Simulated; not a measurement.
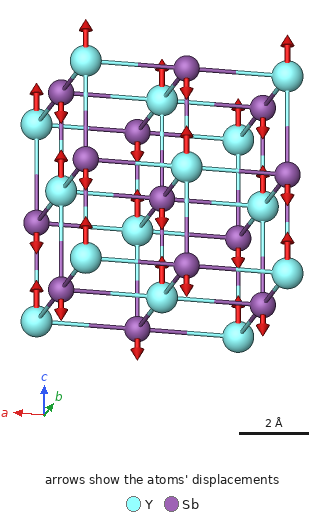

The lowest optical mode of crystalline YSb (a generated structure) at a fixed volume, space group Fm-3m (No. 225), at the zone centre. The red arrows give the relative displacements of the atoms. A ball-and-stick model of the conventional cell (4 times the calculation's cell), seen from a free direction. Lengths and directions refer to the drawn axes.

Computed with DFT PBE+D3(BJ), scalar-relativistic, plane waves, PAW. (plane-wave cutoff 420 eV; k-point mesh 12 × 12 × 12; occupations fermi dirac; smearing width 0.15 eV; no spin polarisation)

The frequencies depend somewhat on the k-mesh and the smearing.

> Is this crystal at a minimum with respect to the drawn distortion?

Yes: this softest mode has a real frequency, and so have all others here. That speaks for this wave vector alone: the rest of the zone wasn't checked in this run. This is the T₁u mode (triply degenerate; one member of the set is drawn) at 23.3 meV, the only optical level, infrared-active by symmetry. The Y sublattice moves against the Sb sublattice, along c; the kinetic energy is shared as Y 58 %, Sb 42 %. The crystal is a metal, so free carriers screen the infrared response.

The PBE+D3(BJ) phonon run behind this needed 95 s of wall time on one thread of Intel Xeon at 2.5 GHz (Skylake/Cascade Lake), with a peak memory of 0.77 GiB. Launch command: `dft run input.yaml --threads 1 --pin off --max-ram 2560MiB --backend cpu --events-out ev --progress --plain --runs-dir out`. The host was shared, and the program was a development build.
